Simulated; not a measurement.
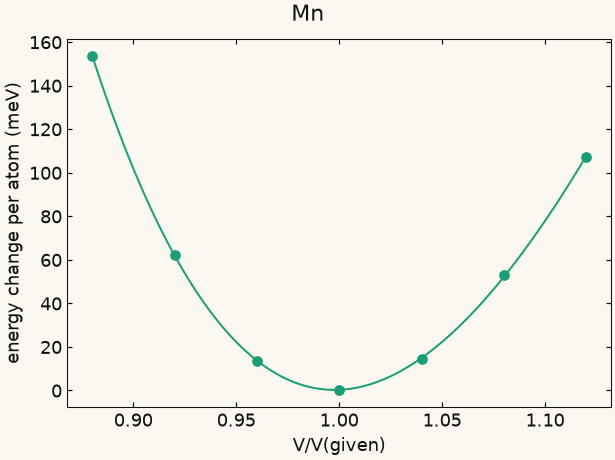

The figure shows the energy change per atom against V/V(given) for Mn, space group Im-3m (No. 229).

The given structure:
```
CELL_PARAMETERS angstrom
-1.39369 1.39369 1.39369
1.39369 -1.39369 1.39369
1.39369 1.39369 -1.39369
ATOMIC_POSITIONS crystal
Mn 0.00000 0.00000 0.00000
```

Method: plane-wave DFT, scalar-relativistic PAW made under PBE with cores redone for the functional, no dispersion; the given relaxed cell is scaled uniformly, energy at zero smearing counts from the unscaled cell, pressure at the given Fermi-Dirac smearing is positive in compression. Level: r2SCAN, spin-polarised. The state reached is ferromagnetic.

- wave cutoff: 500 eV
- smearing width: 0.05 eV
- k mesh: 18×18×18

V(given) is 10.83 Å³/atom.

From this curve and the settings, what does the calculation give for the pressure and largest site moment at the same points?

The pressure falls from 43.00 GPa at V/V(given) 0.88 to −21.07 GPa at 1.12, and changes sign near 1.00. The largest site moment rises from 0.92 μB at V/V(given) 0.88 to 1.40 μB at 1.12.

```tsv
V/V(given)	pressure (GPa)	largest site moment (μB)
0.88	43.00	0.92
0.92	25.45	1.03
0.96	11.25	1.12
1.00	-0.22	1.18
1.04	-9.79	1.22
1.08	-17.21	1.26
1.12	-21.07	1.40
```

Keep in mind: search for a lower magnetic state is off.

Time and hardware: 7 timed runs behind this (r2SCAN equation of state) took 19 to 29 s of wall time each (median 23 s), on one thread of Intel Xeon Platinum 8259CL (Skylake/Cascade Lake). Launch command: `dft run input.yaml --threads 1 --pin off --max-ram 3584MiB --backend cpu --events-out ev --progress --plain --runs-dir out`. The hosts were shared, and the program was a development build.
